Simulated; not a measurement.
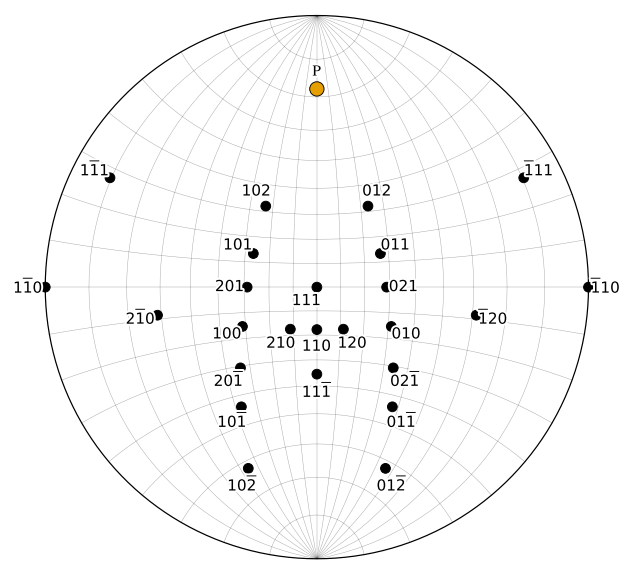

For TiSb, the geometry relaxed with DFT PBEsol, scalar-relativistic, plane waves, PAW; the starting structure was generated, so it need not be a known form of this composition: stereographic projection of plane normals (upper hemisphere) centred on (1 1 1). Symmetry computed with spglib at a tolerance of 0.002 Å; standard conventional cell.

a = 3.979 Å, b = 3.979 Å, c = 6.210 Å, α = 90.00°, β = 90.00°, γ = 120.00°.

> Index the pole marked P.

P is (0 0 1), in four indices (0 0 0 1), 72.2° from the centre.

> What is the angle between the normals of (0 1 0) and (1 0 −2), and what are their d_hkl = 1/|g|?

70.4°; d = 3.446 Å and 2.307 Å.

Cost: the PBEsol cell relaxation behind this (4 atoms in its input) took 42 s (wall time) on 4 threads (processor not recorded). The program was a development build.
